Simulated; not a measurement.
```
Ni F
1.0
     4.78707    0.00000    0.00000
     0.00000    4.78707    0.00000
     0.00000    0.00000    3.14679
Ni F
2 4
Cartesian
  0.0000 0.0000 0.0000
  2.3935 2.3935 1.5734
  1.4553 1.4553 0.0000
  3.3318 3.3318 0.0000
  3.8488 0.9383 1.5734
  0.9383 3.8488 1.5734
```

Space group P4₂/mnm; built by placing these elements on a known structure type; computed pressure about −4 GPa in this cell; Hubbard U of 1.92 eV on Ni d only; spin-polarised.

The calculation used an electronic-structure code, DFT, PAW plane waves, PBE+U.

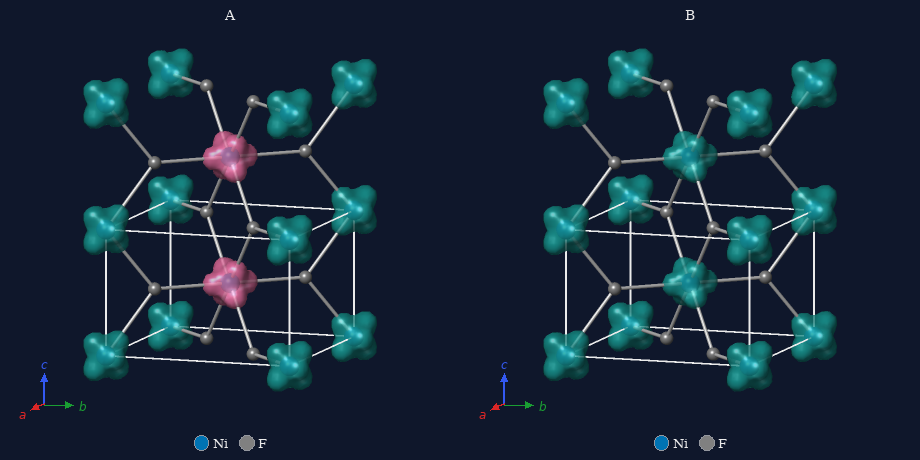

NiF₂. Spin density of two self-consistent states of the same cell, at +0.5 (teal) and −0.5 e/Å³ (pink).

The density is the valence pseudo-density of a PAW calculation; it isn't the true density close to the nuclei.

### Which magnetic state is the more stable, and how do they differ?

State A: antiferromagnetic in this solution, which needn't be the ground state, with nearest magnetic neighbours parallel and the sign changing further off; Ni: +1.7 μB and −1.7 μB in one cell of 6 atoms. State B: parallel moments (a ferromagnetic arrangement) in this solution; Ni: +1.7 μB (×2) in one cell of 6 atoms, with smaller moments on F (up to +0.11 μB). State A lies lower by 12 meV per atom.

Of two timed runs behind this (inputs of 6 atoms), the shorter needed 40 s of wall time and the longer 49 s, on one thread of Intel Xeon 6975P-C (Granite Rapids). Launch command: `dft run input.yaml --threads 1 --pin off --max-ram 2560MiB --backend cpu --events-out ev --progress --plain --runs-dir out`. The hosts were shared, and the program was a development build.
